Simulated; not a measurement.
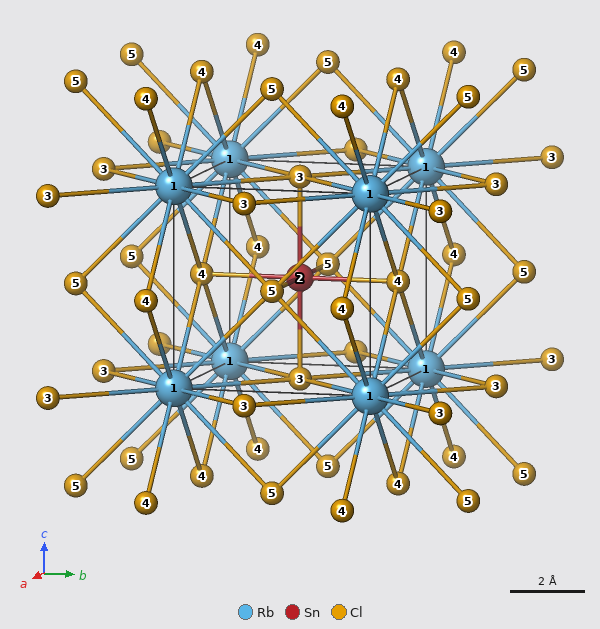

This is crystalline RbSnCl3 (built on the cubic perovskite type) at its r2SCAN-relaxed geometry. The picture is a ball-and-stick view of the cell of the calculation, seen slightly off an axis.

Method: DFT, PBE, plane waves, PAW. Set-up: plane-wave cutoff 420 eV; k-point mesh 6 × 6 × 6; occupations fermi dirac; smearing width 0.02 eV; no spin polarisation.

The variant: The cell is strained by −1.5 % along c and none across it (volume −1.5 %). The atoms were relaxed with r2SCAN under that strain, and this is a single point on that geometry.

Q: What does the calculation give for the changed structure?

A: Near-neighbour distances before and after: Cl–Sn 2.775 → 2.734 to 2.775 Å, Cl–Rb 3.925 → 3.896 to 3.925 Å. The space group (tolerance 0.01 Å) goes from Pm-3m (No. 221) to P4/mmm (No. 123). It costs 3.6 meV per atom. The pressure goes from 0.7 to 1.1 GPa. The principal stresses (compression positive) are 1.6 GPa along c and 0.8 GPa across it. All forces vanish by symmetry.

The changed structure in the same view:

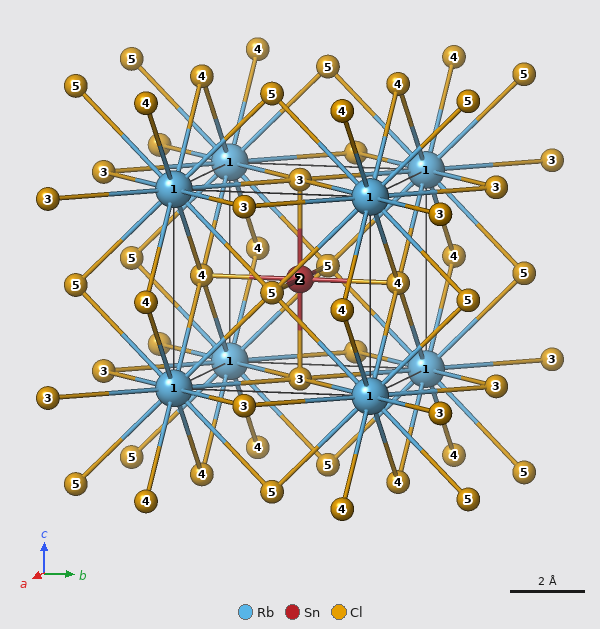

Time and hardware: of two timed runs behind this (PBE single point; inputs of 5 atoms), the shorter took 14 s of wall time and the longer 15 s, on 2 threads (processor not recorded). Launch command: `dft run input.yaml --threads 2 --pin off --max-ram 2211MiB --backend cpu --events-out ev --progress --plain --runs-dir out`. The program was a development build.
